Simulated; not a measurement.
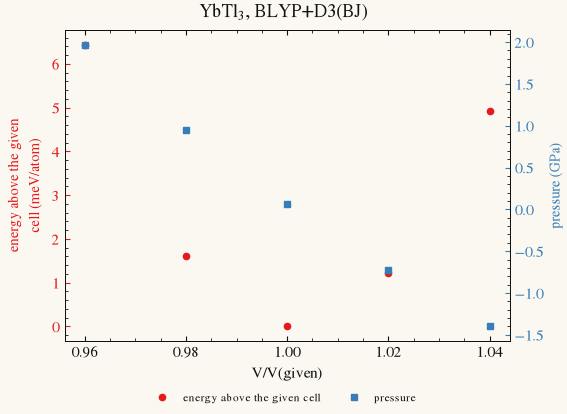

Figure. Energy above the given cell and pressure against V/V(given) for YbTl₃, space group Pm-3m (No. 221) (cell built by us, not taken from a database).

V(given) is 26.81 Å³/atom.

The energy above the given cell is 6.44 meV/atom at V/V(given) 0.96 and 4.92 meV/atom at 1.04; the lowest computed point is at V/V(given) 1.00 (0.00 meV/atom), and no other minimum shows. The pressure falls from 1.97 GPa at V/V(given) 0.96 to −1.40 GPa at 1.04, and changes sign near 1.00. The bulk modulus is 42 GPa. The bulk modulus pressure slope is 5.21. The gap on the k mesh is 0 eV.

Method: plane-wave density functional theory, PAW datasets, Gaussian smearing 0.05 eV: equation of state, the given zero-pressure cell scaled in volume with shape and atoms relaxed (as far as symmetry leaves them free). Level: BLYP with D3(BJ), no spin polarisation. The state reached is without moments.

```json
{"setting": "exact exchange fraction", "value": "0"}
{"setting": "fraction rule", "value": "fixed"}
{"setting": "exchange screening", "value": "0 1/Å"}
{"setting": "wave cutoff", "value": "420 eV"}
{"setting": "k mesh", "value": "6×6×6"}
```

Cell as given: a = 4.751 Å, b = 4.751 Å, c = 4.751 Å, α = 90.00°, β = 90.00°, γ = 90.00°; 4 atoms.

Limits of the calculation: no spin-orbit coupling, which matters for these elements.

One of the inputs:
```
crystal:
  lattice:
    - [4.7508507367, 0.0, 0.0]
    - [0.0, 4.7508507367, 0.0]
    - [0.0, 0.0, 4.7508507367]
  atoms:
    - { symbol: Yb, position: [0.0, 0.0, 0.0] }
    - { symbol: Tl, position: [0.0, 0.5, 0.5] }
    - { symbol: Tl, position: [0.5, 0.5, 0.0] }
    - { symbol: Tl, position: [0.5, 0.0, 0.5] }
basis:
  ecutwfc: 420
  ecutrho_ratio: 4
kpoints:
  mp_grid: { grid: [6, 6, 6] }
hamiltonian:
  xc: blyp
  dispersion: d3bj
scf:
  occupations: { method: gaussian, width: 0.05 }
output:
  forces: true
  stress: true
  eigenvalues: true
```

Run as:
```bash
dft run input.yaml --threads 4 --pin off --max-ram 6144MiB --backend cpu --events-out ev --progress --plain --runs-dir out
```

Time and hardware: 5 of the runs behind this (inputs of 4 atoms) needed 1.3 to 1.6 s of wall time each (median 1.4 s), on 4 threads of Arm Neoverse V2. The hosts were shared, so the times are rough. The program was a development build.
